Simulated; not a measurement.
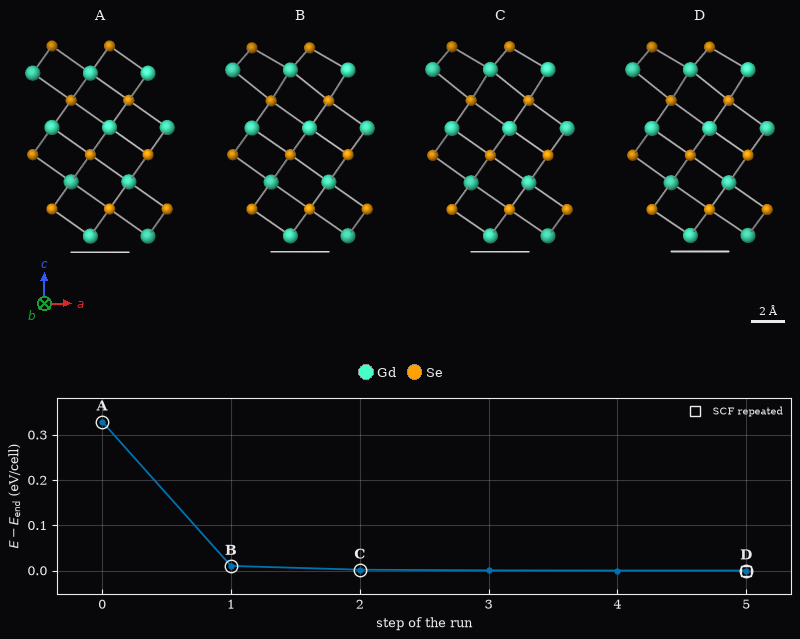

Frames of a relaxation of a slab of composition GdSe (cut from the Fm-3m phase), marked on the history of the run. Style: ball-and-stick. Shown: the cell of the calculation, outlined in the plane, without the vacuum, along the b axis.

The slab is the (1 1 1) face of GdSe.

These are results of DFT PBE, scalar-relativistic, plane waves, PAW, not measurements.

Input file:
```yaml
crystal:
  lattice:
    - [4.1411601986, 0.0, 0.0]
    - [-2.0705800993, 3.5863499331, 0.0]
    - [0.0, 0.0, 26.8343510013]
  atoms:
    - { symbol: Gd, position: [0.3333333333, 0.6666666667, 0.2794925057], spin: 7.44 }
    - { symbol: Se, position: [0.6666666667, 0.3333333333, 0.3424946469] }
    - { symbol: Gd, position: [0.0, 0.0, 0.4054967882], spin: 7.44 }
    - { symbol: Se, position: [0.3333333333, 0.6666666667, 0.4684989294] }
    - { symbol: Gd, position: [0.6666666667, 0.3333333333, 0.5315010706], spin: 7.44 }
    - { symbol: Se, position: [0.0, 0.0, 0.5945032118] }
    - { symbol: Gd, position: [0.3333333333, 0.6666666667, 0.6575053531], spin: 7.44 }
    - { symbol: Se, position: [0.6666666667, 0.3333333333, 0.7205074943] }
basis:
  ecutwfc: 420
kpoints:
  mp_grid: { grid: [9, 9, 1] }
hamiltonian:
  xc: pbe
scf:
  occupations: { method: gaussian, width: 0.1 }
  lower_state_search: "off"
output:
  forces: true
  eigenvalues: true
  populations: true
  write_density: true
  write_potential: true
  elf: true
  volumetric_format: npy
magnetization:
  spin_polarized: true
relax:
  adjacent_minimum: "off"
  f_tol: 0.02
  max_steps: 60
efield:
  axis: 3
  dipole_correction: true
  ramp_width: 0.04
checkpoint:
  read: start.run
  write: ck
  compress: false
  write_wavefunctions: false
  write_every: 100000
```

Launched with:
```bash
dft run input.yaml --threads 4 --pin off --max-ram 10240MiB --backend cpu --events-out ev --progress --plain --runs-dir out
```

**Describe the path.**

Over 4 accepted moves (5 points after the start) the energy falls by 0.329 eV per cell of the calculation. Largest force component: 2.3 eV/Å at the start, 0.0052 eV/Å at the end. 1 step only repeated the SCF at the same geometry. The atom that moves furthest relative to the layer's centre is Gd7 (0.21 Å along the normal (+c)). By element the largest moves are Gd 0.21 Å, Se 0.07 Å. The lattice vectors keep their values. Some distances before and after: Gd7–Se8 2.928 → 2.775 Å, Se6–Gd7 2.928 → 3.066 Å, Gd1–Se2 2.928 → 2.883 Å, Gd5–Se6 2.928 → 2.954 Å. Bond angles that change, for instance: Se6–Gd7–Se8 180.0° → 171.7°, Gd7–Se8–Gd7 90.0° → 96.5°, Se8–Gd7–Se8 90.0° → 96.5°. From step 0 to 1: Gd7 moves most (0.19 Å), energy −0.319 eV per cell of the calculation. From step 1 to 2: Se8 moves most (0.07 Å), energy −8.4 meV per cell of the calculation. From step 2 to 5: Gd1 moves most (0.02 Å), energy −1.7 meV per cell of the calculation.

Timing: the PBE relaxation behind this (8 atoms in its input) needed 3 min (wall time) on 4 threads of Arm Neoverse V2, with a peak memory of 1.5 GiB. The host was shared, so the time is rough. The program was a development build.
